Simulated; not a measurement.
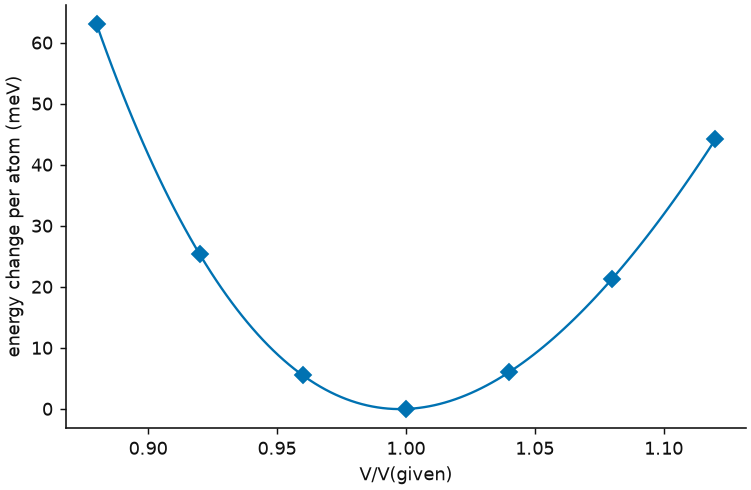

The picture above shows the energy change per atom against V/V(given) for Ge, space group P6_3/mmc (No. 194).

The given structure:
```xyz
4
Lattice="3.0367 0.0000 0.0000 -1.5184 2.6299 0.0000 0.0000 0.0000 9.9557" Properties=species:S:1:pos:R:3 pbc="T T T"
Ge    1.5184    2.6299    0.0000
Ge    1.5184    2.6299    4.9778
Ge    0.0000    1.7533    2.4889
Ge    1.5184    0.8766    7.4668
```

Method: plane-wave DFT, scalar-relativistic PAW made under PBE with cores redone for the functional, no dispersion; the given relaxed cell is scaled uniformly, energy at zero smearing counts from the unscaled cell, pressure at the given Fermi-Dirac smearing is positive in compression. Level: revPBE, no spin polarisation.

| setting | value |
| --- | --- |
| wave cutoff | 420 eV |
| smearing width | 0.1 eV |
| k mesh | 16×16×5 |

V(given) is 19.88 Å³/atom.

This calculation gives: equilibrium volume 19.83 Å³/atom and bulk modulus 58.5 GPa.

Now the level changes from revPBE to PBEsol, each curve being scaled from that level's own relaxed cell. What happens?

The equilibrium volume falls from 19.83 to 18.47 Å³/atom (−6.9 %) and the bulk modulus rises from 58.5 to 72.6 GPa (+24 %).

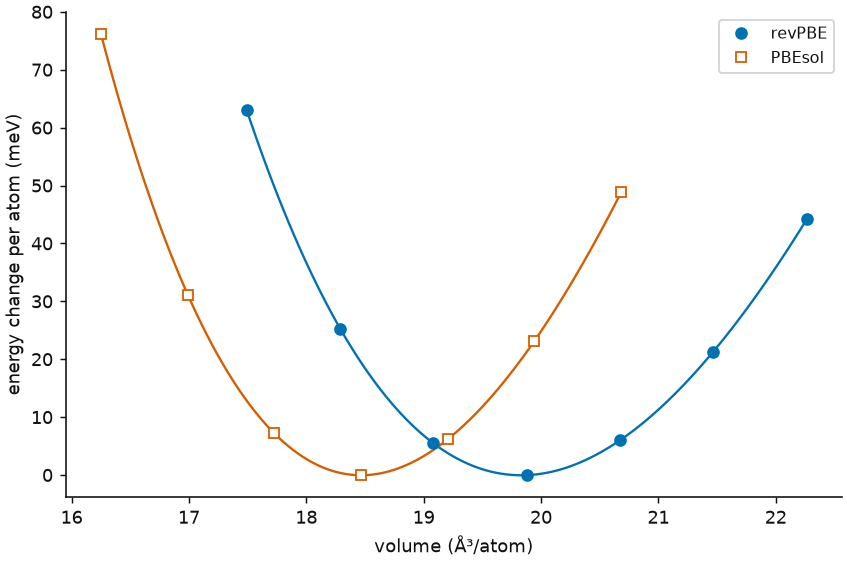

The two results together.

V0 and the bulk modulus come from third-order Birch–Murnaghan fits.

Wall time of the runs with 4 atoms in the input: PBEsol equation of state (7 runs), 7 to 12 s each; revPBE equation of state (7 runs), 7.7 to 12 s each. They ran on 2 threads (processor not recorded). The times give a sense of scale, and aren't a controlled comparison. The program was a development build.
